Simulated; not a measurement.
Consider Cr.

Input

```
crystal:
  lattice:
    - [-1.720070933, 1.7200041698, 1.1875628776]
    - [1.7200041698, -1.720070933, 1.1875628776]
    - [2.8242443644, 2.8242443644, -1.1876851544]
  atoms:
    - { symbol: Cr, position: [0.9999784363, 2.15637e-05, 1.0], spin: 1.5 }
    - { symbol: Cr, position: [0.7500215637, 0.2499784363, 0.5], spin: -1.5 }
hamiltonian:
  xc: rpbe
  pseudopotentials:
    kind: paw
    paw:
      Cr: "pseudopotentials/Cr.paw"
basis:
  ecutwfc: 420
  fft_grid_basis: typed
kpoints:
  mp_grid: { grid: [17, 17, 9], shift: [0, 0, 0] }
magnetization:
  spin_polarized: true
scf:
  occupations: { method: fermi_dirac, width: 0.05 }
  lower_state_search: "off"
output:
  stress: true
  write_density: true
  write_potential: true
  elf: true
  volumetric_format: npy
```

Launched as:

```sh
dft run input.yaml --threads 2 --pin off --max-ram 5120MiB --backend cpu --events-out ev --progress --plain --runs-dir out
```

Below, planes, directions and counts refer to the conventional cell (a = 2.38 Å, b = 4.87 Å, c = 7.99 Å, α = 90.00°, β = 90.00°, γ = 90.00°).

Space group Fddd (the run itself found C2); set up as Cr, beta-Sn type; a generated structure, not necessarily the stable one; changed on purpose from its base cell (volume × 0.96); computed pressure about 10 GPa in this cell; the program warned that a starting moment wasn't kept; spin-polarised, but the moments vanished.

Theory: DFT, RPBE, plane waves (420 eV) with PAW, scalar-relativistic.

Question: Predict the valence pseudo-density and electron localisation function between the atoms.

Answer: Cr–Cr (2.38 Å): ρ at the midpoint is about 0.43 e/Å³; the ELF is about 0.25 at the midpoint (no localised pair shows between them).

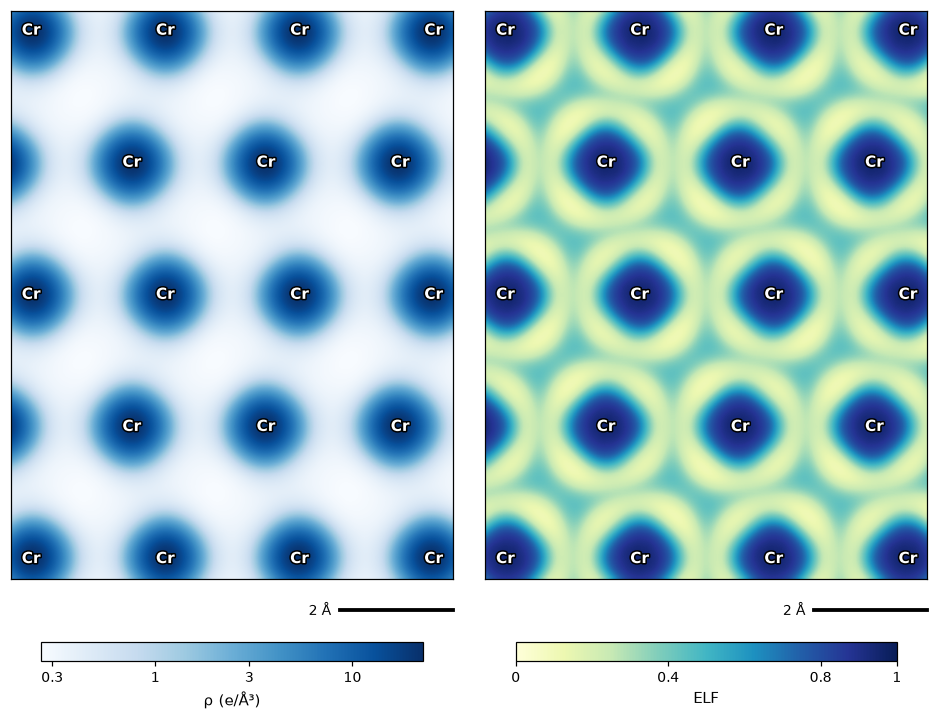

Computed valence pseudo-density and electron localisation function on the (011̄) plane of the conventional cell, in this order. 

The density is the valence pseudo-density of a PAW calculation; it isn't the true density close to the nuclei.

Timing: the RPBE equation of state behind this (2 atoms in its input) took 83 s of wall time on 2 threads of Arm Neoverse V2, with a peak memory of 0.84 GiB. The host was shared, so the time is rough. The program was a development build.
